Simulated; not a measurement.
# Fe$_{3}$Ni$_{13}$: what the fields show

Fe$_{3}$Ni$_{13}$, 64 atoms, a = 7.07 Å, b = 9.99 Å, c = 10.02 Å, α = 90.00°, β = 90.00°, γ = 90.00°.

Space group Fmmm; a generated structure, not necessarily the stable one; spin-polarised.

Theory: DFT PBE, scalar-relativistic, plane waves, PAW.

The density is the valence pseudo-density of a PAW calculation; it isn't the true density close to the nuclei.

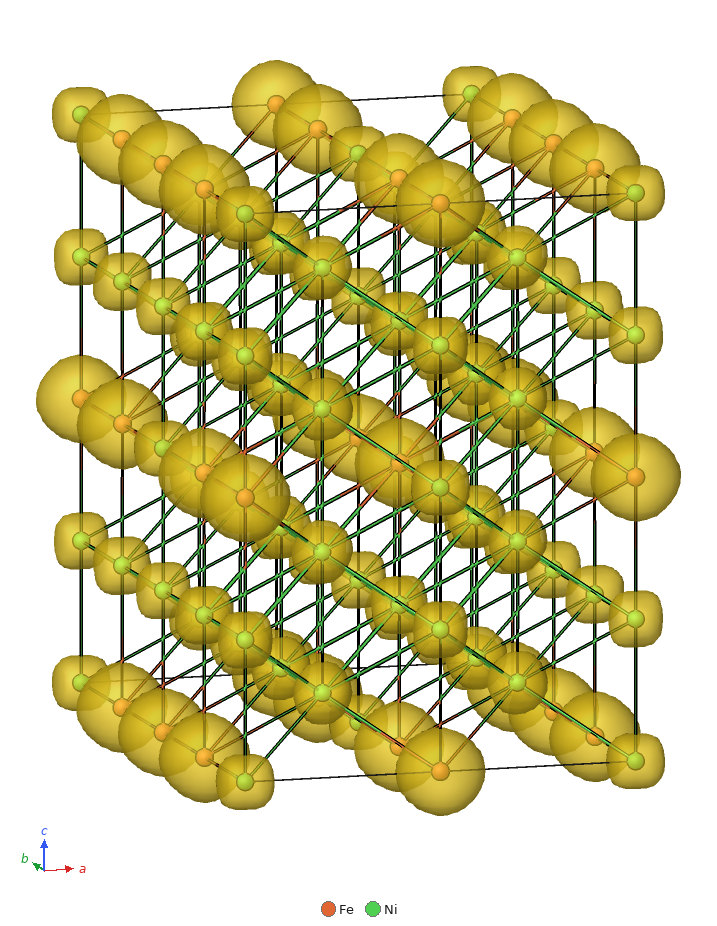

Figure 1. Isosurfaces of the spin density at +0.3 (yellow) and −0.3 e/Å³ (cyan), seen slightly off an axis. Sticks mark near contacts.

Where is the spin, and how is it ordered?

Answer. The largest spin moments sit on Fe: +2.8 μB (×12) in one cell of 64 atoms, with smaller moments on Ni (up to +0.66 μB): parallel moments (a ferromagnetic arrangement) in this solution. The cell of the calculation (16 atoms) carries 16.1 μB of net spin moment. Only one sign reaches the isovalue.

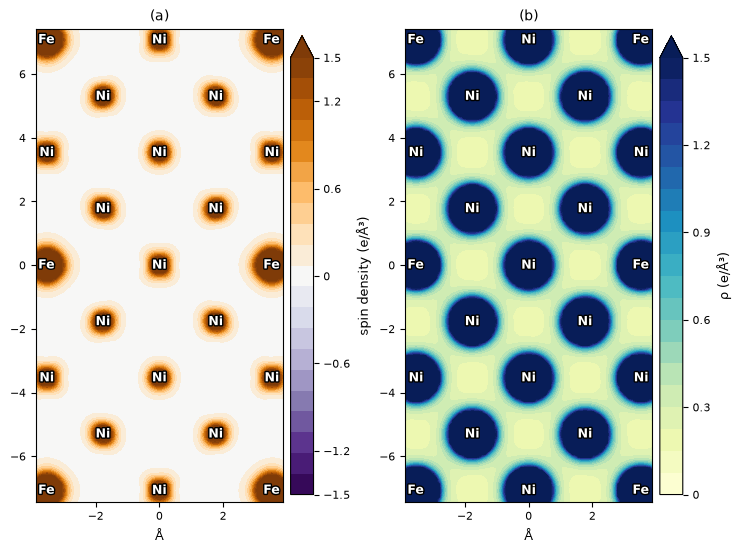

Figure 2. (a) spin density (up minus down); (b) valence pseudo-density on the (011) plane of the conventional cell.

Interpret the plot.

Answer.
- The section cuts through Fe and Ni sites.
- Fe–Ni (2.50 Å): ρ is about 0.32 e/Å³ halfway.
- Ni–Ni (2.51 Å): ρ at the midpoint is about 0.31 e/Å³.
- Between the atoms the lowest density in this plane is 0.15 e/Å³.

Does the calculation make it a metal, or give it a gap?

Answer. It is gapless in this calculation (a metal or semimetal).

Run time: the PBE cell relaxation behind this (16 atoms in its input) took 7.1 min of wall time on 4 threads of AMD EPYC 9R45 (Zen 5), with a peak memory of 4.3 GiB. The command was `dft run input.yaml --threads 4 --pin off --max-ram 10240MiB --backend cpu --events-out ev --progress --plain --runs-dir out`. The host was shared, and the program was a development build.
